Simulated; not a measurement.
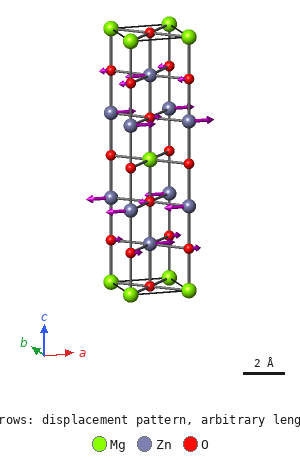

The lowest optical mode of a crystal of MgZn₂O₃ (a generated structure), space group I4/mmm (No. 139), at the zone centre. The purple arrows are the displacements of the atoms (eigenvector over the root of the mass), of arbitrary overall length and sign. The picture is a ball-and-stick view of the conventional cell (2 times the calculation's cell), seen slightly off an axis. Lengths and directions refer to the drawn axes.

Computed with DFT PBE, scalar-relativistic, plane waves, PAW. (plane-wave cutoff 420 eV; k-point mesh 12 × 12 × 12; occupations fixed; no spin polarisation)

Frequencies are those without the non-analytic (LO–TO) term.

> Is this crystal at a minimum with respect to the drawn distortion?

Yes: this softest mode has a real frequency, and so have all others here. That speaks for this wave vector alone: the rest of the zone wasn't checked in this run. This is the E_g mode (doubly degenerate; one member of the set is drawn) at 15.2 meV, the lowest optical level, Raman-active by symmetry. The Mg and O (2b) atoms stay at rest; all motion is along a; atoms of one kind move against one another, with no net shift of any sublattice; the kinetic energy is shared as Zn 96 %, O 4 %.

Time and hardware: a run of the PBE phonon calculation behind this took 8.3 min of wall time on 4 threads of Intel Xeon 6975P-C (Granite Rapids), with a peak memory of 3.9 GiB. The command was `dft run input.yaml --threads 4 --pin off --max-ram 8192MiB --backend cpu --events-out ev --progress --plain --runs-dir out`. The host was shared, and the program was a development build.
